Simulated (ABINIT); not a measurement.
## Optical-spectrum calculation, with input and output: Cu (part 2 of 2)

Cu (Fm-3m, 3 atoms in the cell); Kohn-Sham DFT of a periodic cell, LDA, HGH LDA, no spin polarisation (ABINIT 10.8.3); cutoff 408.17 eV, 8×8×8 k-mesh, methfessel-paxton of 0.1 eV. The structure was built on a prototype by a generator; it need not be a known phase.

Geometry of the input (Å; fractional positions):
```
0.0000  2.7805  2.7805
2.7805  0.0000  2.7805
2.7805  2.7805  0.0000
Cu 0.2500  0.2500  0.2500
Cu 0.7500  0.7500  0.7500
Cu 0.5000  0.5000  0.5000
```

## Log, continued
```
--- !ResultsGS
iteration_state: {dtset: 1, }
comment   : Summary of ground state results
lattice_vectors:
- [  0.0000000,   5.2544780,   5.2544780, ]
- [  5.2544780,   0.0000000,   5.2544780, ]
- [  5.2544780,   5.2544780,   0.0000000, ]
lattice_lengths: [   7.43095,    7.43095,    7.43095, ]
lattice_angles: [ 60.000,  60.000,  60.000, ] # degrees, (23, 13, 12)
lattice_volume:   2.9014743E+02
convergence: {deltae:  1.332E-15, res2:  6.707E-14, residm:  4.552E-07, diffor: null, }
etotal    :  -1.42350437E+00
entropy   :   0.00000000E+00
fermie    :  -1.51082722E-01
cartesian_stress_tensor: # hartree/bohr^3
- [  1.63924959E-03,   0.00000000E+00,   0.00000000E+00, ]
- [  0.00000000E+00,   1.63924959E-03,   0.00000000E+00, ]
- [  0.00000000E+00,   0.00000000E+00,   1.63924959E-03, ]
pressure_GPa:  -4.8228E+01
xred      :
- [  2.5000E-01,   2.5000E-01,   2.5000E-01, Cu]
- [  7.5000E-01,   7.5000E-01,   7.5000E-01, Cu]
- [  5.0000E-01,   5.0000E-01,   5.0000E-01, Cu]
cartesian_forces: # hartree/bohr
- [ -0.00000000E+00,  -0.00000000E+00,  -0.00000000E+00, ]
- [ -0.00000000E+00,  -0.00000000E+00,  -0.00000000E+00, ]
- [ -0.00000000E+00,  -0.00000000E+00,  -0.00000000E+00, ]
force_length_stats: {min:   0.00000000E+00, max:   0.00000000E+00, mean:   0.00000000E+00, }
...

 Integrated electronic density in atomic spheres:
 ------------------------------------------------
 Atom  Sphere_radius  Integrated_density
    1        2.00000          0.30902458
    2        2.00000          0.30902458
    3        2.00000          0.38705729
================================================================================

 ----iterations are completed or convergence reached----

 Mean square residual over all n,k,spin=   28.875E-10; max=  45.518E-08
 reduced coordinates (array xred) for    3 atoms
       0.250000000000      0.250000000000      0.250000000000
       0.750000000000      0.750000000000      0.750000000000
       0.500000000000      0.500000000000      0.500000000000
 rms dE/dt=  0.0000E+00; max dE/dt=  0.0000E+00; dE/dt below (all hartree)
    1       0.000000000000      0.000000000000      0.000000000000
    2       0.000000000000      0.000000000000      0.000000000000
    3       0.000000000000      0.000000000000      0.000000000000

 cartesian coordinates (angstrom) at end:
    1      1.39027499908197     1.39027499908197     1.39027499908197
    2      4.17082499724591     4.17082499724591     4.17082499724591
    3      2.78054999816394     2.78054999816394     2.78054999816394

 cartesian forces (hartree/bohr) at end:
    1     -0.00000000000000    -0.00000000000000    -0.00000000000000
    2     -0.00000000000000    -0.00000000000000    -0.00000000000000
    3     -0.00000000000000    -0.00000000000000    -0.00000000000000
 frms,max,avg= 0.0000000E+00 0.0000000E+00   0.000E+00  0.000E+00  0.000E+00 h/b

 cartesian forces (eV/Angstrom) at end:
    1     -0.00000000000000    -0.00000000000000    -0.00000000000000
    2     -0.00000000000000    -0.00000000000000    -0.00000000000000
    3     -0.00000000000000    -0.00000000000000    -0.00000000000000
 frms,max,avg= 0.0000000E+00 0.0000000E+00   0.000E+00  0.000E+00  0.000E+00 e/A
 length scales=  7.430954016600  7.430954016600  7.430954016600 bohr
              =  3.932291518185  3.932291518185  3.932291518185 angstroms
 Fermi (or HOMO) energy (hartree) =  -0.15108   Average Vxc (hartree)=  -0.25404
 Eigenvalues (hartree) for nkpt=  60  k points:
 kpt#   1, nband=  6, wtk=  0.01172, kpt= -0.0625 -0.1250  0.0000 (reduced coord)
  -0.36522    0.07126    0.10061    0.14233    0.17365    0.24704
      occupation numbers for kpt#   1
   2.00000    0.00000    0.00000    0.00000    0.00000    0.00000
 prteigrs : prtvol=0 or 1, do not print more k-points.

--- !EnergyTerms
iteration_state     : {dtset: 1, }
comment             : Components of total free energy in Hartree
kinetic             :  5.81711846912315E-01
hartree             :  1.15229678563848E-02
xc                  : -6.11648921952973E-01
Ewald energy        : -9.10737277797091E-01
psp_core            :  6.55631243279344E-02
local_psp           :  2.83560833091890E-02
non_local_psp       : -5.88285161904255E-01
internal            : -1.42351733924850E+00
'-kT*entropy'       :  1.29738179272604E-05
total_energy        : -1.42350436543057E+00
total_energy_eV     : -3.87355271105713E+01
band_energy         : -7.51033572897312E-01
...

 Cartesian components of stress tensor (hartree/bohr^3)
  sigma(1 1)=  1.63924959E-03  sigma(3 2)=  0.00000000E+00
  sigma(2 2)=  1.63924959E-03  sigma(3 1)=  0.00000000E+00
  sigma(3 3)=  1.63924959E-03  sigma(2 1)=  0.00000000E+00

-Cartesian components of stress tensor (GPa)         [Pressure= -4.8228E+01 GPa]
- sigma(1 1)=  4.82283880E+01  sigma(3 2)=  0.00000000E+00
- sigma(2 2)=  4.82283880E+01  sigma(3 1)=  0.00000000E+00
- sigma(3 3)=  4.82283880E+01  sigma(2 1)=  0.00000000E+00

================================================================================
== DATASET  2 ==================================================================

--- !DatasetInfo
iteration_state: {dtset: 2, }
dimensions: {natom: 3, nkpt: 60, mband: 12, nsppol: 1, nspinor: 1, nspden: 1, mpw: 824, }
cutoff_energies: {ecut:  15.0, pawecutdg:  -1.0, }
electrons: {nelect:   3.00000000E+00, charge:   0.00000000E+00, occopt:   6.00000000E+00, tsmear:   3.67493222E-03, }
meta: {optdriver: 0, ionmov: 0, optcell: 0, iscf: -3, paral_kgb: 0, }
...

 mkfilename : getden/=0, take file _DEN from output of DATASET   1.

 Exchange-correlation functional for the present dataset will be:
  LDA: Perdew-Wang 92 LSD fit to Ceperley-Alder data - ixc=7
  J.P.Perdew and Y.Wang, PRB 45, 13244 (1992)

 Real(R)+Recip(G) space primitive vectors, cartesian coordinates (Bohr,Bohr^-1):
 R(1)=  0.0000000  5.2544780  5.2544780  G(1)= -0.0951569  0.0951569  0.0951569
 R(2)=  5.2544780  0.0000000  5.2544780  G(2)=  0.0951569 -0.0951569  0.0951569
 R(3)=  5.2544780  5.2544780  0.0000000  G(3)=  0.0951569  0.0951569 -0.0951569
 Unit cell volume ucvol=  2.9014743E+02 bohr^3
 Angles (23,13,12)=  6.00000000E+01  6.00000000E+01  6.00000000E+01 degrees

 getcut: wavevector=  0.0000  0.0000  0.0000  ngfft=  27  27  27
         ecut(hartree)=     15.000   => boxcut(ratio)=   2.00983
--------------------------------------------------------------------------------

================================================================================

--- !BeginCycle
iteration_state: {dtset: 2, }
solver: {iscf: -3, nstep: 120, nline: 4, wfoptalg: 0, }
tolerances: {tolwfr: 1.00E-12, }
...

     iter   Etot(hartree)      deltaE(h)  residm     vres2
 Non-SCF case, kpt    1 ( -0.06250 -0.12500  0.00000), residuals and eigenvalues=
  1.24E-13  4.64E-14  2.96E-14  3.59E-13  1.81E-13  3.43E-13  2.23E-13  2.22E-13
  8.94E-14  7.05E-09  7.76E-08  2.48E-06
 -3.6522E-01  7.1260E-02  1.0061E-01  1.4233E-01  1.7365E-01  2.4702E-01
  2.5098E-01  2.7841E-01  3.4978E-01  4.3155E-01  4.3891E-01  4.7293E-01
 prteigrs : prtvol=0 or 1, do not print more k-points.

--- !ResultsGS
iteration_state: {dtset: 2, }
comment   : Summary of ground state results
lattice_vectors:
- [  0.0000000,   5.2544780,   5.2544780, ]
- [  5.2544780,   0.0000000,   5.2544780, ]
- [  5.2544780,   5.2544780,   0.0000000, ]
lattice_lengths: [   7.43095,    7.43095,    7.43095, ]
lattice_angles: [ 60.000,  60.000,  60.000, ] # degrees, (23, 13, 12)
lattice_volume:   2.9014743E+02
convergence: {deltae:  0.000E+00, res2:  0.000E+00, residm:  9.914E-13, diffor:  0.000E+00, }
etotal    :  -1.42350437E+00
entropy   :   0.00000000E+00
fermie    :  -1.51082722E-01
cartesian_stress_tensor: null
pressure_GPa: null
xred      :
- [  2.5000E-01,   2.5000E-01,   2.5000E-01, Cu]
- [  7.5000E-01,   7.5000E-01,   7.5000E-01, Cu]
- [  5.0000E-01,   5.0000E-01,   5.0000E-01, Cu]
cartesian_forces: null
force_length_stats: {min: null, max: null, mean: null, }
...

 Integrated electronic density in atomic spheres:
 ------------------------------------------------
 Atom  Sphere_radius  Integrated_density
    1        2.00000          0.30902458
    2        2.00000          0.30902458
    3        2.00000          0.38705727
================================================================================

 ----iterations are completed or convergence reached----

 Mean square residual over all n,k,spin=   32.450E-14; max=  99.141E-14
 reduced coordinates (array xred) for    3 atoms
       0.250000000000      0.250000000000      0.250000000000
       0.750000000000      0.750000000000      0.750000000000
       0.500000000000      0.500000000000      0.500000000000

 cartesian coordinates (angstrom) at end:
    1      1.39027499908197     1.39027499908197     1.39027499908197
    2      4.17082499724591     4.17082499724591     4.17082499724591
    3      2.78054999816394     2.78054999816394     2.78054999816394
 length scales=  7.430954016600  7.430954016600  7.430954016600 bohr
              =  3.932291518185  3.932291518185  3.932291518185 angstroms
 Eigenvalues (hartree) for nkpt=  60  k points:
 kpt#   1, nband= 12, wtk=  0.01172, kpt= -0.0625 -0.1250  0.0000 (reduced coord)
  -0.36522    0.07126    0.10061    0.14233    0.17365    0.24702    0.25098    0.27841
   0.34978    0.43155    0.43891    0.47293
      occupation numbers for kpt#   1
   2.00000    0.00000    0.00000    0.00000    0.00000    0.00000    0.00000    0.00000
   0.00000    0.00000    0.00000    0.00000
 prteigrs : prtvol=0 or 1, do not print more k-points.

--- !EnergyTerms
iteration_state     : {dtset: 2, }
comment             : Components of total free energy in Hartree
kinetic             :  5.81711842168812E-01
hartree             :  1.15229678563848E-02
xc                  : -6.11648921952973E-01
Ewald energy        : -9.10737277797091E-01
psp_core            :  6.55631243279344E-02
local_psp           :  2.83560833091890E-02
non_local_psp       : -5.88285158642041E-01
internal            : -1.42351734072979E+00
'-kT*entropy'       :  1.29738176949232E-05
total_energy        : -1.42350436691209E+00
...

--- !EnergyTermsDC
iteration_state     : {dtset: 2, }
comment             : '"Double-counting" decomposition of free energy'
band_energy         : -7.51033572797343E-01
Ewald energy        : -9.10737277797091E-01
psp_core            :  6.55631243279344E-02
xc_dc               :  1.72690387018617E-01
internal            : -1.42351733924788E+00
'-kT*entropy'       :  1.29738176949232E-05
total_energy_dc     : -1.42350436543019E+00
...

================================================================================
== DATASET  3 ==================================================================

--- !DatasetInfo
iteration_state: {dtset: 3, }
dimensions: {natom: 3, nkpt: 60, mband: 8, nsppol: 1, nspinor: 1, nspden: 1, mpw: 824, }
cutoff_energies: {ecut:  15.0, pawecutdg:  -1.0, }
electrons: {nelect:   3.00000000E+00, charge:   0.00000000E+00, occopt:   6.00000000E+00, tsmear:   3.67493222E-03, }
meta: {optdriver: 8, wfk_task: 7, }
...

 mkfilename : getwfk/=0, take file _WFK from output of DATASET   2.

 Exchange-correlation functional for the present dataset will be:
  LDA: Perdew-Wang 92 LSD fit to Ceperley-Alder data - ixc=7
  J.P.Perdew and Y.Wang, PRB 45, 13244 (1992)

--------------------------------------------------------------------------------

 Computation of velocity matrix elements (DDK)

 Parameters extracted from the Abinit header:
    ecut:     15.0
    nkpt:    2048
    mband:   12
    nsppol:  1
    nspinor: 1
    useylm:  0
    inclvkb: 2
    bmin: 1, bmax: 12
    Computing diagonal and off-diagonal matrix elements
    Between band index bmin: 1, bmax: 12

== END DATASET(S) ==============================================================
================================================================================

 -outvars: echo values of variables after computation  --------
            acell      7.4309540166E+00  7.4309540166E+00  7.4309540166E+00 Bohr
           etotal1    -1.4235043654E+00
           etotal2    -1.4235043654E+00
           etotal3     0.0000000000E+00
            fcart1    -0.0000000000E+00 -0.0000000000E+00 -0.0000000000E+00
                      -0.0000000000E+00 -0.0000000000E+00 -0.0000000000E+00
                      -0.0000000000E+00 -0.0000000000E+00 -0.0000000000E+00
            fcart3     0.0000000000E+00  0.0000000000E+00  0.0000000000E+00
                       0.0000000000E+00  0.0000000000E+00  0.0000000000E+00
                       0.0000000000E+00  0.0000000000E+00  0.0000000000E+00
            rprim      0.0000000000E+00  7.0710678120E-01  7.0710678120E-01
                       7.0710678120E-01  0.0000000000E+00  7.0710678120E-01
                       7.0710678120E-01  7.0710678120E-01  0.0000000000E+00
           strten1     1.6392495898E-03  1.6392495898E-03  1.6392495898E-03
                       0.0000000000E+00  0.0000000000E+00  0.0000000000E+00
           strten3     0.0000000000E+00  0.0000000000E+00  0.0000000000E+00
                       0.0000000000E+00  0.0000000000E+00  0.0000000000E+00
           xangst      1.3902749991E+00  1.3902749991E+00  1.3902749991E+00
                       4.1708249972E+00  4.1708249972E+00  4.1708249972E+00
                       2.7805499982E+00  2.7805499982E+00  2.7805499982E+00
             xred      2.5000000000E-01  2.5000000000E-01  2.5000000000E-01
                       7.5000000000E-01  7.5000000000E-01  7.5000000000E-01
                       5.0000000000E-01  5.0000000000E-01  5.0000000000E-01
 Calculation completed.
```

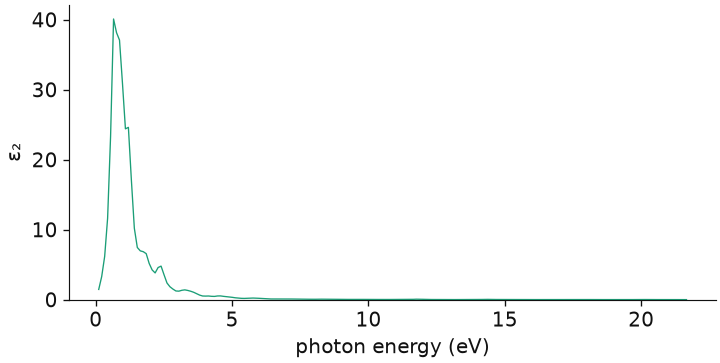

**Figure 1.** Imaginary part of the dielectric function (first component that the program prints). The highest peak, 40.1, lies at 0.65 eV.

## Summary

```tsv
quantity	value
outcome	converged
space group (tolerance 0.01 Å)	Fm-3m (225)
electrons treated	3
free energy	−38.7355 eV
Fermi energy	−4.111 eV
pressure	−48.23 GPa
largest force (length of the vector)	under 0.001 eV/Å
hardware	1 thread of Arm Neoverse V1, 112 GiB of memory available, shared host
wall time	27 s
peak memory	0.42 GiB
```

## Remarks

Points of doubt noted for this run: no intraband term. The cell is under a tension of 48 GPa at this level, so it is not at its volume of zero pressure.
